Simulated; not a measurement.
System: Zn, space group Fm-3m (No. 225).

Starting cell:
```
Zn
1.0
     0.00000    1.99537    1.99537
     1.99537    0.00000    1.99537
     1.99537    1.99537    0.00000
Zn
1
Direct
  0.00000 0.00000 0.00000
```

Input of one of the runs behind the figure:
```
crystal:
  lattice:
    - [0.0, 1.9684010039, 1.9684010039]
    - [1.9684010039, 0.0, 1.9684010039]
    - [1.9684010039, 1.9684010039, 0.0]
  atoms:
    - { symbol: Zn, position: [0.0, 0.0, 0.0] }
hamiltonian:
  xc: rpbe
  pseudopotentials:
    kind: paw
    paw:
      Zn: "pseudopotentials/Zn.paw"
basis:
  ecutwfc: 420
  fft_grid_basis: typed
kpoints:
  mp_grid: { grid: [15, 15, 15], shift: [0, 0, 0] }
magnetization:
  spin_polarized: false
scf:
  occupations: { method: fermi_dirac, width: 0.1 }
  lower_state_search: "off"
output:
  stress: true
```

Computed with an electronic-structure code: plane-wave DFT, scalar-relativistic PAW made under PBE with cores redone for the functional, no dispersion; the given relaxed cell is scaled uniformly, energy at zero smearing counts from the unscaled cell, pressure at the given Fermi-Dirac smearing is positive in compression. Level: RPBE, no spin polarisation.

| setting | value |
| --- | --- |
| wave cutoff | 420 eV |
| smearing width | 0.1 eV |
| k mesh | 15×15×15 |

V(given) is 15.89 Å³/atom.

What does the calculation give for the energy change per atom and pressure against V/V(given)? The V/V(given) takes the values 0.88, 0.92, 0.96, 1.00, 1.04, 1.08, 1.12.

A third-order Birch–Murnaghan fit gives V0 = 15.85 Å³/atom, B0 = 58.4 GPa and B′ = 5.5. The energy change per atom is 52.77 meV at V/V(given) 0.88 and 33.81 meV at 1.12; the lowest computed point is at V/V(given) 1.00 (0.00 meV). The pressure falls from 10.37 GPa at V/V(given) 0.88 to −4.86 GPa at 1.12, and changes sign near 1.00.

```
V/V(given)  energy change per atom (meV)  pressure (GPa)
      0.88                         52.77           10.37
      0.92                         20.91            5.97
      0.96                          4.46            2.56
      1.00                          0.00           -0.07
      1.04                          4.78           -2.11
      1.08                         16.61           -3.67
      1.12                         33.81           -4.86
```

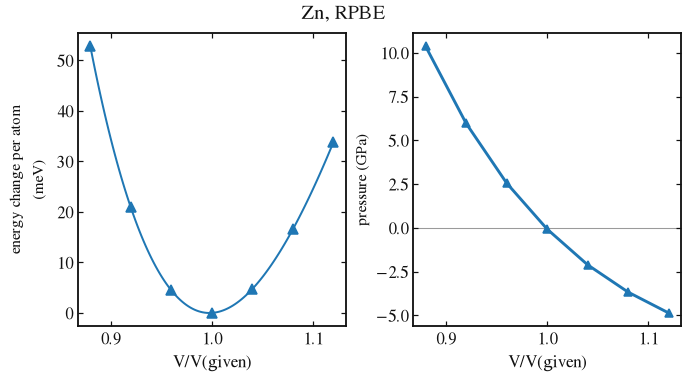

Cost: 7 timed runs behind this (RPBE equation of state) took 0.8 to 1.1 s of wall time each (median 0.82 s), on 2 threads (processor not recorded). The program was a development build.
